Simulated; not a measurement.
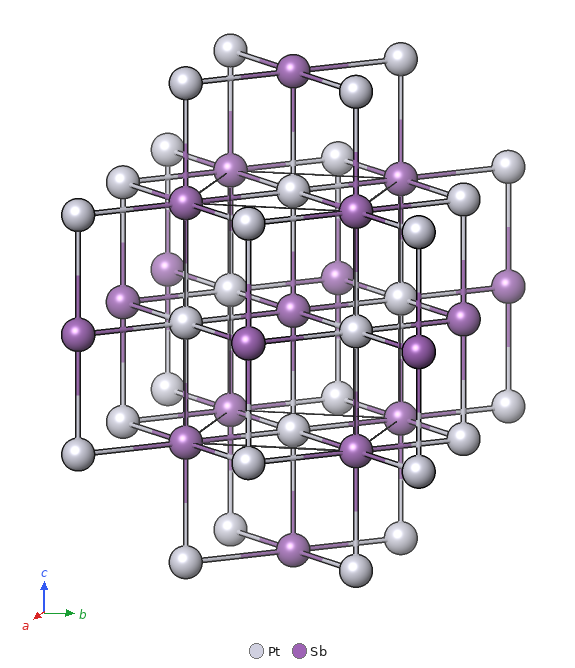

Ball-and-stick representation of a periodic structure, projected slightly off an axis. The outline marks the conventional unit cell. Every bond is drawn to its end, so some atoms lie outside the box.

SbPt, space group I4/mmm (No. 139), a = 3.87 Å, b = 3.87 Å, c = 5.36 Å, α = 90.00°, β = 90.00°, γ = 90.00°.

Run with DFT PBEsol, scalar-relativistic, plane waves, PAW and these settings: wavefunction cutoff 420 eV, k-points about 0.20 Å⁻¹ apart, Gaussian smearing of 0.05 eV, no spin polarisation.

Does the calculation give a band gap?

Answer. A metal: bands cross the Fermi level.

State the hydrostatic pressure.

Answer. The computed pressure is 3.1 GPa (compressed: it would expand). The stress isn't hydrostatic: its largest component is 5.5 GPa in size.

Origin of the cell: a structure type filled with these elements by a generator (whether the compound takes this form wasn't checked). The cell was then strained or its atoms displaced on purpose. The program was used for an electronic-structure calculation on it.

Timing: the PBEsol single point behind this (2 atoms in its input) took 2.1 s of wall time on 4 threads (processor not recorded). The program was a development build.
